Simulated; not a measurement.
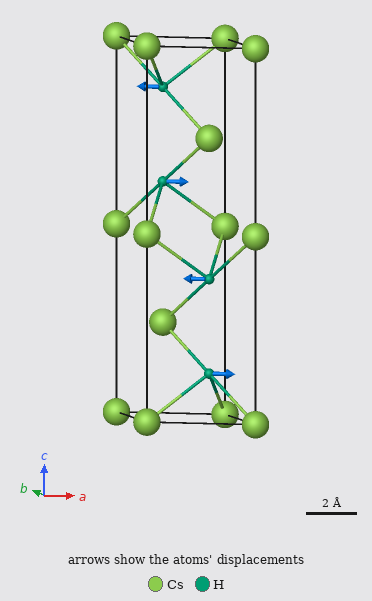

One vibrational mode of a crystal of CsH (a generated structure) at the zone centre. The blue arrows give the relative displacements of the atoms. The picture is a ball-and-stick view of the cell of the calculation, seen from a free direction.

Level of theory: DFT PBE, scalar-relativistic, plane waves, PAW. Settings: plane-wave cutoff 420 eV; k-point mesh 6 × 6 × 2; occupations fixed; no spin polarisation.

Frequencies are those without the non-analytic (LO–TO) term.

### Give the symmetry, activity and frequency of this mode.

This is the E₁g mode (doubly degenerate; one member of the set is drawn) at 412 cm⁻¹, optical level 10 of 14, counted from below, Raman-active by symmetry. The Cs (2a) and Cs (2c) atoms stay at rest; all motion is along a; atoms of one kind move against one another, with no net shift of their sublattice.

The PBE phonon run behind this took 8.5 min on one thread of Intel Xeon Platinum 8259CL (Skylake/Cascade Lake), with a peak memory of 1.4 GiB. The host was shared with other jobs. The program was a development build.
